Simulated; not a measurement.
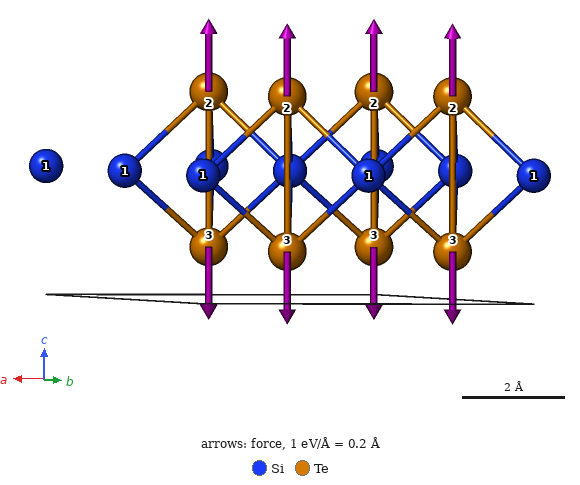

Starting geometry of a slab of composition SiTe2 (coarse preliminary run) with the computed forces as purple arrows. Style: ball-and-stick. Shown: the 2 × 2 repeat of the cell, outlined in the plane, without the vacuum, from a free direction.

Level of theory: DFT PBE+D3(BJ), scalar-relativistic, plane waves, PAW. Settings: plane-wave cutoff 420 eV; k-point mesh 6 × 6 × 1; occupations gaussian; smearing width 0.1 eV; no spin polarisation; cell and atoms relaxed; force threshold 0.05 eV/Å; at most 80 steps.

### Is this structure relaxed? If not, where do the atoms go?

It isn't relaxed: the largest force vector, on Te atoms, is 7.20 eV/Å. The atoms end up moving mostly along the starting forces (cosine between the two patterns 1.00). The largest moves relative to the cell and the layer's centre, 0.45 Å, are those of Te2 and Te3. Te2 goes along the normal (+c). Si stays in place. In the plane the drawn cell goes a 6.497 → 6.953 Å (+7.0 %), b 6.497 → 6.953 Å (+7.0 %). Among the contacts that change: Te2–Te3 3.050 → 3.957 Å, Si1–Te2 2.417 → 2.818 Å. Among the angles between lasting bonds that change: Te2–Si1–Te3 78.2° → 89.2°, Te2–Si1–Te2 84.4° → 76.2°, Si1–Te3–Si1 84.4° → 76.2°. Over 8 accepted moves (10 points after the start) the energy falls by 3.262 eV per cell of the calculation. Largest force component: 7.2 eV/Å at the start, 0.00043 eV/Å at the end. At 2 points the geometry stayed and the basis and grid were re-selected for the new cell (energy shift of 2.3 meV per cell of the calculation at most each time).

Run time: a run of the PBE+D3(BJ) cell relaxation behind this (3 atoms in its input) took 50 s on one thread of Arm Neoverse V2, with a peak memory of 0.44 GiB. Command: `dft run input.yaml --threads 1 --pin off --max-ram 2560MiB --backend cpu --events-out ev --progress --plain --runs-dir out`. The host was shared with other jobs. The program was a development build.
